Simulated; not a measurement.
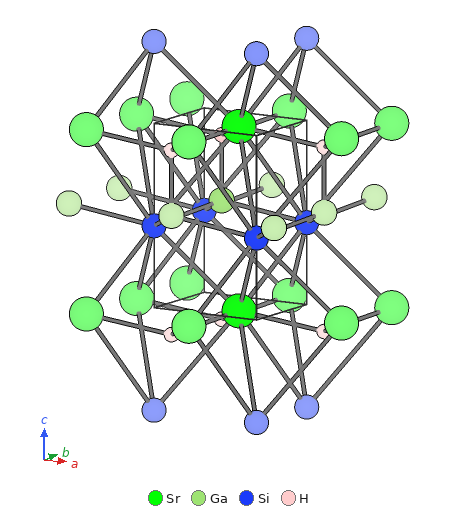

The crystal in a ball-and-stick representation, seen slightly off an axis. The box is the conventional unit cell; atoms on or close to its faces, edges and corners are drawn wherever they repeat. Bonds that leave the box are completed with the atoms at their other ends, in fainter colours.

SrGaSiH, space group P3m1 (No. 156), a = 4.191 Å, b = 4.191 Å, c = 4.993 Å, α = 90.00°, β = 90.00°, γ = 120.00°. Starting structure: a structure based on an entry of the Crystallography Open Database. Earlier steps of the study, as a rule a relaxation of our own, may have changed the cell and positions, so they can lie some per cent off the listed ones. An electronic-structure calculation with the program was run on it.

This one geometry was computed with an electronic-structure code (DFT, plane waves, PAW) at three levels of theory: PBE, HSE06 and PBEsol.

Question: Which level gives the highest pressure at this volume, and what does that say about its equilibrium volume?

Answer: Highest: PBE (0.0 GPa), which points to the largest equilibrium volume. Lowest, with the smallest volume: PBEsol (-2.4 GPa). Levels within 0.5 GPa of each other can't be told apart.

Question: How does the band gap change with the level of theory?

Answer: PBEsol: a gap of 0.35 eV, indirect; PBE: a gap of 0.46 eV, indirect; HSE06: a gap of 0.94 eV, indirect.

Question: Collect the results in a table.

Answer:
| level | cutoff (eV) | k-mesh of the run's cell | gap (eV) | pressure (GPa) |
| --- | --- | --- | --- | --- |
| PBE | 420 | 12×12×8 | 0.46 | 0.0 |
| HSE06 | 420 | 6×6×4 | 0.94 | -0.8 |
| PBEsol | 420 | 12×12×8 | 0.35 | -2.4 |

Gaps are taken on the k-mesh, the band path or extra points of each run.

Wall times with 4 atoms in the input: PBEsol single point, 1.7 min; PBE single point, 2.3 min; HSE06 single point, 11 min. They ran on one thread of Intel Xeon at 2.7 GHz. Launch command: `dft run input.yaml --threads 1 --pin off --max-ram 2560MiB --backend cpu --events-out ev --progress --plain --runs-dir out`. The times give a sense of scale, and aren't a controlled comparison. The hosts were shared, and the program was a development build.
